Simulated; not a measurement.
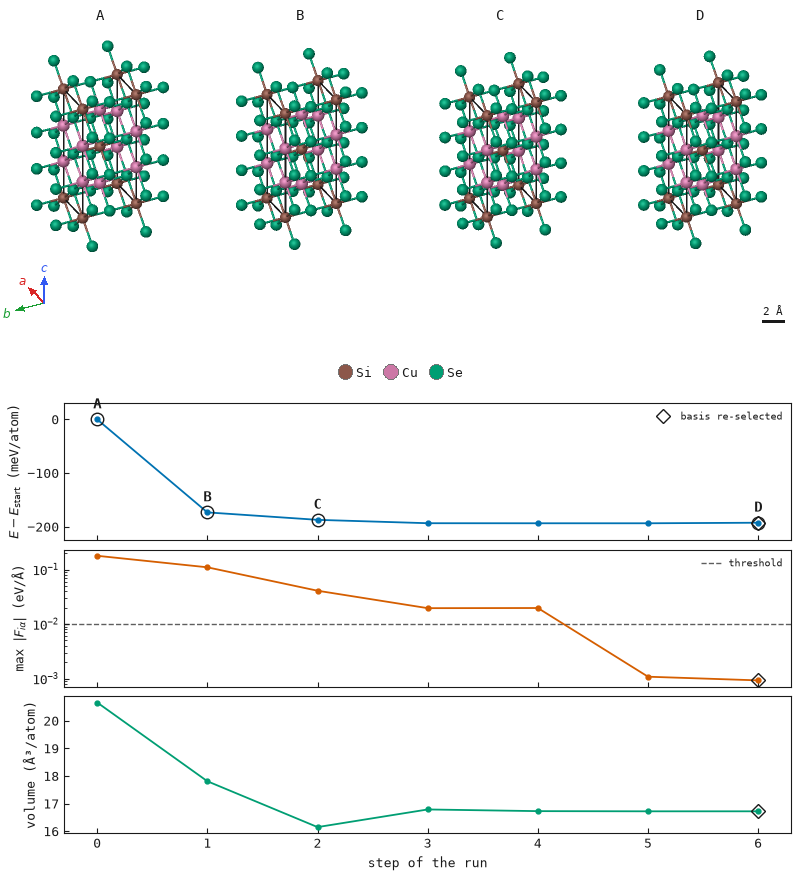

Frames of a relaxation of solid Cu$_{2}$SiSe$_{3}$ (built on the NaPr2Se3-71 type type), marked on the history of the run. A ball-and-stick model of the conventional cell (2 times the calculation's cell), seen from a free direction. Lengths and directions refer to the drawn axes.

Computed with an electronic-structure code, DFT, PBEsol, plane waves, PAW.

Input file:
```yaml
crystal:
  lattice:
    - [-1.93313736, 2.73741767, 5.85746936]
    - [1.93313736, -2.73741767, 5.85746936]
    - [1.93313736, 2.73741767, -5.85746936]
  atoms:
    - { symbol: Si, position: [0.0, 0.0, 0.0] }
    - { symbol: Cu, position: [0.66414426, 0.66414426, 0.0] }
    - { symbol: Cu, position: [0.33585574, 0.33585574, 0.0] }
    - { symbol: Se, position: [0.5, 0.0, 0.5] }
    - { symbol: Se, position: [0.16675615, 0.66675615, 0.5] }
    - { symbol: Se, position: [0.83324385, 0.33324385, 0.5] }
kpoints:
  mp_grid: { grid: [6, 6, 6] }
hamiltonian:
  xc: pbesol
scf:
  occupations: { method: fermi_dirac, width: 0.03 }
relax:
  f_tol: 0.01
  cell: {}
  max_steps: 120
```

Command:
```bash
dft run input.yaml --threads 2 --pin off --max-ram 2211MiB --backend cpu --events-out ev --progress --plain --runs-dir out
```

Describe the path.

Answer. The largest moves relative to the cell, 0.028 Å, are those of Cu2 and Cu3. Cu2 goes along −c. Largest moves by element: Cu 0.028 Å, Se 0.011 Å. Si stays in place. The volume changes by −19.1 %, with a 3.866 → 3.602 Å (−6.8 %), b 5.475 → 5.078 Å (−7.2 %), c 11.715 → 10.972 Å (−6.3 %). Among the contacts that change: Cu2–Se4 2.727 → 2.527 Å, Si1–Se4 2.737 → 2.539 Å, Cu2–Se5 2.738 → 2.540 Å, Si1–Se5 2.748 → 2.560 Å. The space group stays Immm (No. 71). Over 5 accepted moves (6 points after the start) the energy falls by 192 meV per atom. The largest force component goes from 0.18 to 0.00092 eV/Å. Pressure: −12.65 GPa at the start and 0.00 GPa at the end. At 1 point the geometry stayed and the basis and grid were re-selected for the new cell (energy shift of 1.0 meV per atom at most each time). Energy changes below include the shifts from bases selected anew. From step 0 to 1: Se atoms move most (0.02 Å), volume −13.8 %, energy −173 meV per atom. From step 1 to 2: Cu atoms move most (0.03 Å), volume −9.3 %, energy −13.9 meV per atom. From step 2 to 6: volume +3.5 %, energy −5.4 meV per atom.

Run time: the PBEsol relaxation behind this (6 atoms in its input) took 57 s (wall time) on 2 threads of Arm Neoverse V2, with a peak memory of 0.57 GiB. The host was shared with other jobs. The program was a development build.
